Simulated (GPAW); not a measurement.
# Single-point calculation of Cd₃HgTe₄

The run: single-point calculation of Cd₃HgTe₄ (I-42m, 8 atoms in the cell). Method and program: GLLB-SC model potential, plane waves, PAW (GPAW 26.7.0).

The structure was built on a prototype by a generator; it need not be a known phase. The run did not end well. The geometry comes from this level: r2SCAN.

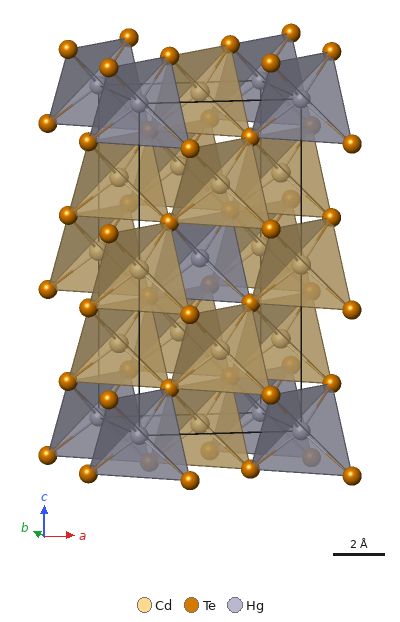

The input geometry (polyhedral view of the cell 2 times as large as that of the calculation, set on its symmetry axes, seen slightly off an axis; polyhedra are completed across the faces of the cell).

Input
```python
import json
from ase import Atoms
from gpaw import GPAW, PW, FermiDirac

atoms = Atoms(['Cd', 'Te', 'Cd', 'Te', 'Cd', 'Te', 'Hg', 'Te'],
              cell=[[-3.280591, 3.280591, 6.562011], [3.280591, -3.280591, 6.562011], [3.280591, 3.280591, -6.562011]],
              scaled_positions=[[0.75, 0.25, 0.5], [0.125297, 0.624032, 0.0], [0.5, 0.5, 0.0], [0.874703, 0.874703, 0.498735], [0.25, 0.75, 0.5], [0.624032, 0.125297, 0.0], [-0.0, 0.0, 0.0], [0.375968, 0.375968, 0.501265]],
              pbc=True)
calc = GPAW(mode=PW(400), xc='GLLBSC', kpts={'size': (4, 4, 4), 'gamma': True},
            occupations=FermiDirac(0.02), maxiter=100, legacy_gpaw=True, txt='gpaw.txt')
atoms.calc = calc
res = {'energy': atoms.get_potential_energy(force_consistent=True)}
res['electrons'] = calc.get_number_of_electrons()
res['k'] = calc.get_ibz_k_points().tolist()
res['levels'] = [calc.get_eigenvalues(kpt=i).tolist() for i in range(len(res['k']))]
points = [[0.0, 0.0, 0.0], [0.0, 0.0, 0.5], [0.25, 0.25, 0.25], [0.0, 0.5, 0.0], [0.5, 0.5, -0.5], [0.312484, 0.687516, -0.312484], [-0.312484, 0.312484, 0.312484], [-0.124968, 0.124968, 0.5], [0.5, 0.5, -0.124968]]
bands = calc.fixed_density(kpts=points, symmetry='off', nbands=round(res['electrons']) // 2 + 6, convergence={'bands': -2}, txt='bands.txt')
res['points'] = [bands.get_eigenvalues(kpt=i).tolist() for i in range(len(points))]
homo, lumo = bands.get_homo_lumo()
potential = calc.hamiltonian.xc.response.calculate_discontinuity_potential(homo, lumo)
res['discontinuity'] = bands.hamiltonian.xc.response.calculate_discontinuity(potential)
json.dump(res, open('results.json', 'w'))
print('free energy (eV):', round(res['energy'], 5))
```

Run on 1 thread of Arm Neoverse V1, 24 GiB of memory available, shared host.

Launch command:
```bash
python run.py
```

Output
```
___ ___ ___ _ _ _
 |   |   |_  | | | |
 | | | | | . | | | |
 |__ |  _|___|_____|  26.7.0
 |___|_|

OpenMP: False

Versions:

Paths:

Git-hashes:

OMP_NUM_THREADS: 1

Input parameters:
  kpts: {gamma: True,
         size: (4, 4, 4)}
  maxiter: 100
  mode: {ecut: 400.0,
         name: pw}
  occupations: {fixmagmom: False,
                name: fermi-dirac,
                width: 0.02}
  xc: GLLBSC

System changes: positions, numbers, cell, pbc, initial_charges, initial_magmoms

Initialize ...

species:
  Cd:
    name:    Cadmium
    id:
    Z:       48.0
    valence: 12
    core:    36
    charge:  0.0  # [|e|]
    compensation charges:
      type: gauss
      rc: 0.38  # [Å]
      lmax: 2
    cutoffs:
      filter: 2.12  # [Å]
      core: 2.62  # [Å]
    projectors
    | kind |    occ | energy [eV] | rcut [Å] |
    |------|--------|-------------|----------|
    |   5s |  2.000 |      -8.047 |    1.191 |
    |   5p |  0.000 |      -3.235 |    1.228 |
    |   4d | 10.000 |     -14.478 |    1.164 |
    |    s |        |      19.165 |    1.191 |
    |    p |        |      23.976 |    1.228 |
    |    d |        |      12.733 |    1.164 |

    Using partial waves for Cd as LCAO basis

  Te:
    name:    Tellurium
    id:
    Z:       52.0
    valence: 6
    core:    46
    charge:  0.0  # [|e|]
    compensation charges:
      type: gauss
      rc: 0.36  # [Å]
      lmax: 2
    cutoffs:
      filter: 2.09  # [Å]
      core: 3.17  # [Å]
    projectors
    | kind |    occ | energy [eV] | rcut [Å] |
    |------|--------|-------------|----------|
    |   5s |  2.000 |     -17.259 |    1.180 |
    |   5p |  4.000 |      -8.515 |    1.196 |
    |    s |        |       9.952 |    1.180 |
    |    p |        |      18.697 |    1.196 |
    |    d |        |       0.000 |    1.238 |

    Using partial waves for Te as LCAO basis

  Hg:
    name:    Mercury
    id:
    Z:       80.0
    valence: 18
    core:    62
    charge:  0.0  # [|e|]
    compensation charges:
      type: gauss
      rc: 0.41  # [Å]
      lmax: 2
    cutoffs:
      filter: 2.17  # [Å]
      core: 2.06  # [Å]
    projectors
    | kind |    occ | energy [eV] | rcut [Å] |
    |------|--------|-------------|----------|
    |   6s |  2.000 |      -9.684 |    1.307 |
    |   5p |  6.000 |     -69.468 |    1.291 |
    |   6p |  0.000 |      -3.089 |    1.291 |
    |   5d | 10.000 |     -13.011 |    1.302 |
    |    s |        |      17.527 |    1.307 |
    |    d |        |      14.201 |    1.302 |

    Using partial waves for Hg as LCAO basis

Reference energy: -1728166.788872  # eV

Spin-paired calculation

Convergence criteria:
 Maximum [total energy] change in last 3 cyles: 0.0005 eV / valence electron
 Maximum integral of absolute [dens]ity change: 0.0001 electrons / valence electron
 Maximum integral of absolute [eigenst]ate change: 4e-08 eV^2 / valence electron
 Maximum number of scf [iter]ations: 100
 (Square brackets indicate name in SCF output, whereas a 'c' in
 the SCF output indicates the quantity has converged.)

Symmetries present (total): 8

  ( 1  0  0)  ( 1  0  0)  ( 0  1  0)  ( 0  1  0)  ( 0  0  1)  ( 0  0  1)
  ( 0  1  0)  ( 0  1  0)  ( 1  0  0)  ( 1  0  0)  (-1 -1 -1)  (-1 -1 -1)
  ( 0  0  1)  (-1 -1 -1)  ( 0  0  1)  (-1 -1 -1)  ( 1  0  0)  ( 0  1  0)

  (-1 -1 -1)  (-1 -1 -1)
  ( 0  0  1)  ( 0  0  1)
  ( 1  0  0)  ( 0  1  0)

64 k-points: 4 x 4 x 4 Monkhorst-Pack grid + [1/8,1/8,1/8]
13 k-points in the irreducible part of the Brillouin zone
       k-points in crystal coordinates                weights
   0:     0.00000000    0.00000000    0.00000000          1/64
   1:     0.25000000   -0.25000000    0.00000000          4/64
   2:     0.25000000   -0.25000000    0.25000000          4/64
   3:     0.25000000    0.00000000    0.00000000          8/64
   4:     0.25000000    0.25000000   -0.25000000          2/64
   5:     0.25000000    0.25000000    0.25000000          2/64
   6:     0.50000000    0.00000000    0.25000000          8/64
   7:     0.50000000    0.00000000    0.50000000          4/64
   8:     0.50000000    0.25000000    0.25000000         16/64
   9:     0.50000000    0.25000000    0.50000000          8/64
          ...
  12:     0.50000000    0.50000000    0.50000000          1/64

Wave functions: Plane wave expansion
  Cutoff energy: 400.000 eV
  Number of coefficients (min, max): 5053, 5194
  Pulay-stress correction: 0.000000 eV/Ang^3 (de/decut=0.000000)
  Using FFTW library
  ScaLapack parameters: grid=1x1, blocksize=None
  Wavefunction extrapolation:
    Improved wavefunction reuse through dual PAW basis

Occupation numbers: Fermi-Dirac:
  width: 0.0200  # eV

Eigensolver
   Davidson(niter=2)

Densities:
  Coarse grid: 40*40*40 grid
  Fine grid: 80*80*80 grid
  Total Charge: 0.000000

Density mixing:
  Method: separate
  Backend: msr1
  Linear mixing parameter: 0.05
  old densities: 10
  Width of damping distribution: 1.1
  Damping of long wavelength oscillations: 20

Hamiltonian:
  XC and Coulomb potentials evaluated on a 80*80*80 grid
  Using the GLLBSC Exchange-Correlation functional
  External potential:
    NoExternalPotential

XC parameters: GLLBSC functional being used consists of
  -----------------------------------------------------------------------
  | Weight | Module     | Description                                   |
  -----------------------------------------------------------------------
  |  1.000 | SCREENING  | GGA_X_PBE_SOL with 2 nearest neighbor stencil |
  |  1.000 | RESPONSE   | eps=0.0500 eV                                 |
  |  1.000 | XC         | GGA_C_PBE_SOL with 2 nearest neighbor stencil |
  -----------------------------------------------------------------------

Memory estimate:
  Process memory now: 138.76 MiB
  Calculator: 114.51 MiB
    Density: 30.66 MiB
      Arrays: 12.70 MiB
      Localized functions: 8.20 MiB
      Mixer: 9.77 MiB
    Hamiltonian: 8.52 MiB
      Arrays: 8.30 MiB
      XC: 0.00 MiB
      Poisson: 0.00 MiB
      vbar: 0.22 MiB
    Wavefunctions: 75.33 MiB
      Arrays psit_nG: 52.55 MiB
      Eigensolver: 4.84 MiB
      Projections: 1.25 MiB
      Projectors: 13.22 MiB
      PW-descriptor: 3.47 MiB

Total number of cores used: 1

Number of atoms: 8
Number of atomic orbitals: 55
Number of bands in calculation: 51
Number of valence electrons: 78
Bands to converge: occupied

... initialized

Initializing position-dependent things.

Density initialized from atomic densities
Creating initial wave functions:
  51 bands from LCAO basis set

                 Te

            Cd

         Te
              CTe
                    Cd

                 Te

            Hg

Atomic positions and initial magnetic moments

Positions:
   0 Cd    -0.000000    3.280591    3.281006    ( 0.0000,  0.0000,  0.0000)
   1 Te     1.636146   -1.636146    4.917105    ( 0.0000,  0.0000,  0.0000)
   2 Cd     0.000000    0.000000    6.562011    ( 0.0000,  0.0000,  0.0000)
   3 Te     1.636146    1.636146    8.206917    ( 0.0000,  0.0000,  0.0000)
   4 Cd     3.280591    0.000000    3.281006    ( 0.0000,  0.0000,  0.0000)
   5 Te    -1.636146    1.636146    4.917105    ( 0.0000,  0.0000,  0.0000)
   6 Hg     0.000000    0.000000    0.000000    ( 0.0000,  0.0000,  0.0000)
   7 Te     1.644445    1.644445    1.644906    ( 0.0000,  0.0000,  0.0000)

Unit cell:
           periodic     x           y           z      points  spacing
  1. axis:    yes   -3.280591    3.280591    6.562011    40     0.1467
  2. axis:    yes    3.280591   -3.280591    6.562011    40     0.1467
  3. axis:    yes    3.280591    3.280591   -6.562011    40     0.1160

  Lengths:   8.036451   8.036451   8.036451
  Angles:  131.814631 131.814631  70.521955

Effective grid spacing dv^(1/3) = 0.1640

iter:   1   -21.680678
iter:   2   -22.145962   -0.72  -1.33
iter:   3   -21.903766   -1.18  -1.21
iter:   4   -23.632648   -1.55  -1.36
iter:   5   -22.112832   -1.24  -1.28
iter:   6   -22.059414   -2.52  -1.74
iter:   7   -22.062025   -2.15  -2.06
iter:   8   -21.900084   -2.45  -1.98
iter:   9   -21.940368   -2.90  -1.90
iter:  10   -21.977437   -3.72  -2.39
iter:  11   -21.979766   -4.56  -2.81
iter:  12   -21.996881c  -4.49  -3.00
iter:  13   -21.990827c  -5.45  -3.72
iter:  14   -21.986729c  -6.16  -3.91
iter:  15   -21.983444c  -6.72  -4.25c
iter:  16   -21.983939c  -7.18  -4.41c
iter:  17   -21.983265c  -7.60c -4.78c

Converged after 17 iterations.

Dipole moment: (-0.000000, -0.000000, 0.000000) |e|*Ang

Energy contributions relative to reference atoms: (reference = -1728166.788872)

Kinetic:       +240.423263
Potential:     -216.414509
External:        +0.000000
XC:             -41.114307
Entropy (-ST):   -0.000000
Local:           -4.877712
SIC:             +0.000000
--------------------------
Free energy:    -21.983265
Extrapolated:   -21.983265

GLLBSC response reference energy: 2.54192 eV (from HOMO)

Showing only first 2 kpts
 Kpt  Band  Eigenvalues  Occupancy
  0    37      2.54207    2.00000
  0    38      2.54209    2.00000
  0    39      3.08427    0.00000
  0    40      5.06338    0.00000

  1    37      1.82783    2.00000
  1    38      2.36352    2.00000
  1    39      4.50890    0.00000
  1    40      5.31117    0.00000

Fermi level: 2.82383

Gap: 0.542 eV
Transition (v -> c):
  (s=0, k=0, n=38, [0.00, 0.00, 0.00]) -> (s=0, k=0, n=39, [0.00, 0.00, 0.00])
No difference between direct/indirect transitions
```

What the run reported

| quantity | value |
| --- | --- |
| outcome | stopped at the time limit |
| space group (tolerance 0.01 Å) | I-42m (121) |
| wall time | 4 min |
| peak memory | 0.47 GiB |

The run was cut off by its time limit, so the output is incomplete.
